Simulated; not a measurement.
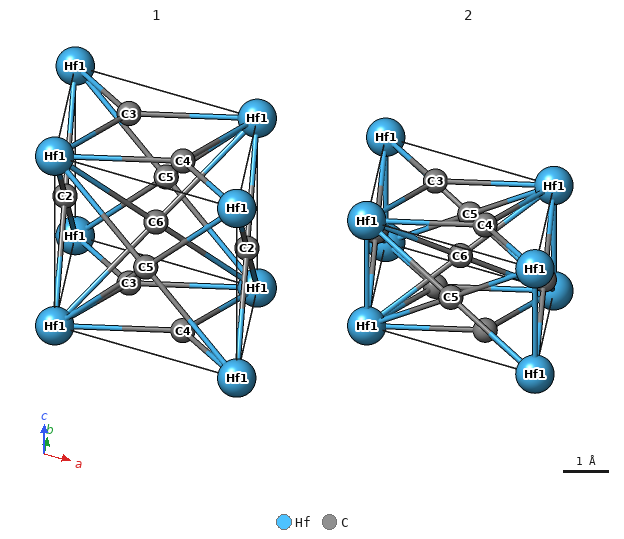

Two geometries of crystalline HfC5 (a generated structure, set up in P6/mmm) (coarse preliminary run), drawn at one scale. One is the start of a relaxation, the other its converged end. A ball-and-stick model of the cell of the calculation, seen from a free direction.

All numbers below come from an electronic-structure code, DFT PBE, scalar-relativistic, plane waves, PAW. Set-up: plane-wave cutoff 420 eV; k-point mesh 6 × 6 × 4; occupations gaussian; smearing width 0.1 eV; no spin polarisation; cell and atoms relaxed; force threshold 0.04 eV/Å; at most 70 steps.

Question: Which one is relaxed?

Answer: Structure 2 is the relaxed one. The atoms keep their places relative to the cell (all moves are under 0.005 Å). Cell: a = b 4.984 → 4.606 Å (−7.6 %), c 4.149 → 2.575 Å (−37.9 %). Volume −47.0 %. Among the contacts that change: Hf1–Hf1 4.149 → 2.575 Å, C2–C3 2.525 → 1.851 Å, Hf1–C2 3.243 → 2.638 Å, Hf1–C3 2.878 → 2.659 Å. The space group stays P6/mmm (No. 191). After 12 accepted moves (15 points after the start) the energy has fallen by 8.140 eV per cell of the calculation. All forces vanish by symmetry, so only the cell relaxes. The pressure goes from −33.34 to 0.01 GPa. The line search rejected the trial step at point 10 of the run, counted from 0. The SCF was repeated twice at an unchanged geometry on a basis and grid sized afresh for the cell, which shifted the energy by 15.6 meV per cell of the calculation at most.

Limits of the set-up: the k-point mesh may be coarse for a cell with partly filled bands.

The PBE cell relaxation behind this (6 atoms in its input) took 27 s on one thread of AMD EPYC 9R14 (Zen 4), with a peak memory of 0.44 GiB. The command was `dft run input.yaml --threads 1 --pin off --max-ram 2560MiB --backend cpu --events-out ev --progress --plain --runs-dir out`. The host was shared with other jobs. The program was a development build.
